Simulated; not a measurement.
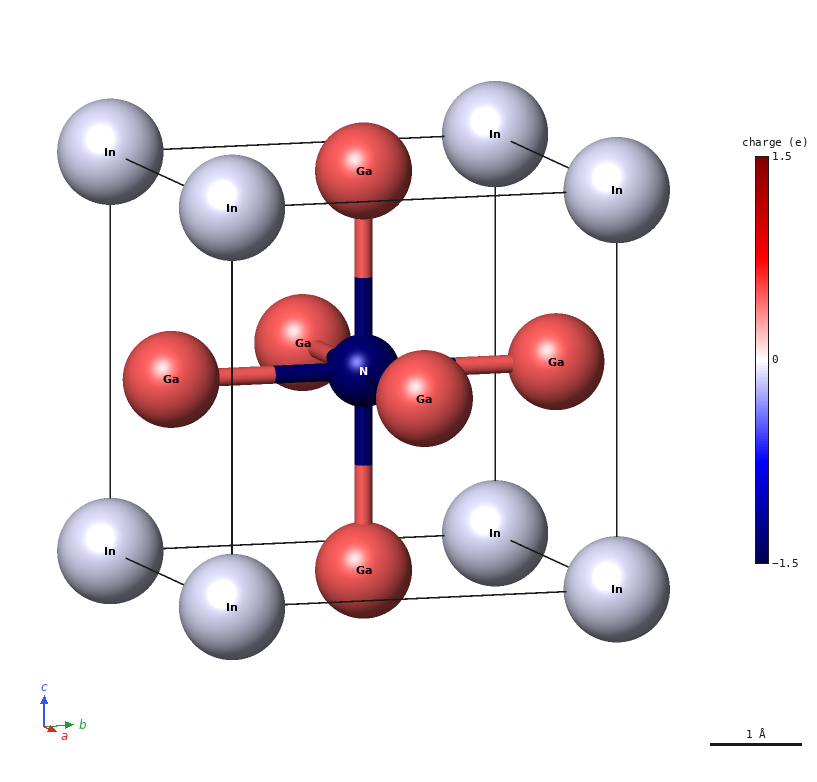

Ball-and-stick representation of a periodic structure, projected slightly off an axis. Lines trace the edges of the simulation cell. The atoms of this InGa3N cell are coloured by their Bader charge.

Method used: DFT, PAW plane waves, PBE. It ran with 420 eV cutoff, a 6×6×6 grid in reciprocal space, Gaussian smearing of 0.057 eV, no spin polarisation.

**Which way does the charge move?**

Most positive: Ga; most negative: N. Charges: about In -0.1 e; Ga +0.5 e; N -1.3 e.

The picture shows a generated cell, made by putting these elements into a known structure type (the compound may or may not exist in this form); the geometry isn't optimised. It went into a calculation with the program.

Cost: the run behind this (5 atoms in its input) took 74 s of wall time on one thread (processor not recorded). The program was a development build.
